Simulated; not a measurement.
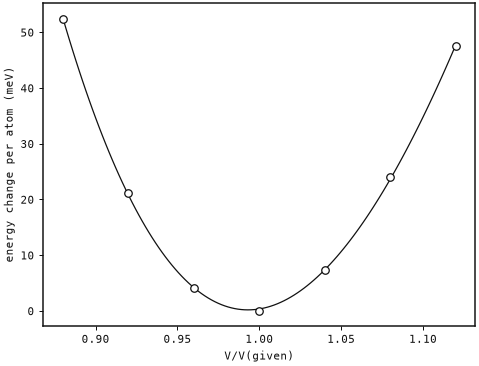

The figure shows the energy change per atom against V/V(given).

Calculation: plane-wave DFT, scalar-relativistic PAW made under PBE with cores redone for the functional, no dispersion; the given relaxed cell is scaled uniformly, energy at zero smearing counts from the unscaled cell, pressure at the given Fermi-Dirac smearing is positive in compression. Level: PBE, no spin polarisation.

**For which of these solids was it computed?**
A. Ta, P6_3/mmc (No. 194), 18.7 Å³/atom
B. Ge, Fd-3m (No. 227), 24.0 Å³/atom
C. Zr, Fd-3m (No. 227), 31.1 Å³/atom

C, Zr: energy change per atom from 0.00 meV to 52.46 meV, V0 30.87 Å³/atom, B0 35.7 GPa. The others give: Ge, energy change per atom from 0.00 meV to 73.11 meV, V0 23.9 Å³/atom, B0 58.6 GPa; Ta, energy change per atom from 0 meV to 194 meV, V0 18.73 Å³/atom, B0 189 GPa.

Time and hardware: 21 timed runs behind this (PBE equation of state; inputs of 2 atoms) took 2.1 to 13 s of wall time each (median 2.9 s), on one thread (processor not recorded). The program was a development build.
